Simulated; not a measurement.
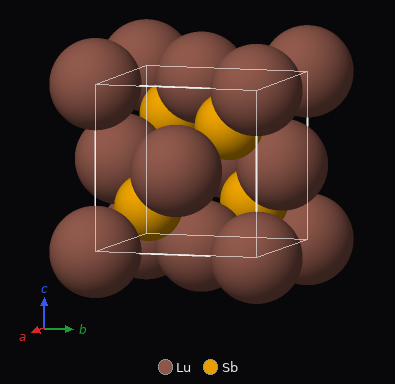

This space-filling model is shown slightly off an axis. Atoms at the boundary of the conventional unit cell (the box) are drawn once for each face, edge or corner they touch.

LuSb, zinc blende (sphalerite type), space group F-43m (No. 216), a = 6.843 Å, b = 6.843 Å, c = 6.843 Å, α = 90.00°, β = 90.00°, γ = 90.00°. Starting structure: a structure type filled with these elements by a generator (whether the compound takes this form wasn't checked). The cell was then set to another volume. The program was used for an electronic-structure calculation on it.

This one geometry was computed with an electronic-structure code (DFT, plane waves, PAW) at six levels of theory: PBE, PBE with spin-orbit coupling, PBEsol, HSE06, r2SCAN and LDA.

> Which level gives the highest pressure at this volume, and what does that say about its equilibrium volume?

Highest: PBE (0.0 GPa), PBE with spin-orbit coupling (-0.1 GPa) and HSE06 (-0.1 GPa), which points to the largest equilibrium volume. Lowest, with the smallest volume: LDA (-3.0 GPa). Levels within 0.5 GPa of each other can't be told apart.

> How does the band gap change with the level of theory?

LDA: a gap of 1.48 eV on the k-mesh; PBEsol: a gap of 1.51 eV on the k-mesh; PBE with spin-orbit coupling: a gap of 1.53 eV on the k-mesh; PBE: a gap of 1.57 eV on the k-mesh; r2SCAN: a gap of 1.87 eV on the k-mesh; HSE06: a gap of 2.24 eV on the k-mesh.

> Collect the results in a table.

| level | cutoff (eV) | k-mesh of the run's cell | gap (eV) | pressure (GPa) |
| --- | --- | --- | --- | --- |
| PBE | 420 | 10×10×10 | 1.57 | 0.0 |
| PBE with spin-orbit coupling | 420 | 10×10×10 | 1.53 | -0.1 |
| PBEsol | 420 | 10×10×10 | 1.51 | -1.7 |
| HSE06 | 420 | 4×4×4 | 2.24 | -0.1 |
| r2SCAN | 500 | 10×10×10 | 1.87 | -0.7 |
| LDA | 420 | 10×10×10 | 1.48 | -3.0 |

Gaps are taken on the k-mesh, the band path or extra points of each run.

Wall time of the runs with 2 atoms in the input: PBE single point, 4.5 s; PBEsol single point, 5.9 s; LDA single point, 6 s; r2SCAN single point, 14 s; HSE06 single point, 21 s; PBE single point with spin-orbit coupling, 40 s. They ran on 2 threads of Arm Neoverse V2. Launch command: `dft run input.yaml --threads 2 --pin off --max-ram 2662MiB --backend cpu --events-out ev --progress --plain --runs-dir out`. This isn't a like-for-like benchmark. The hosts were shared, and the program was a development build.
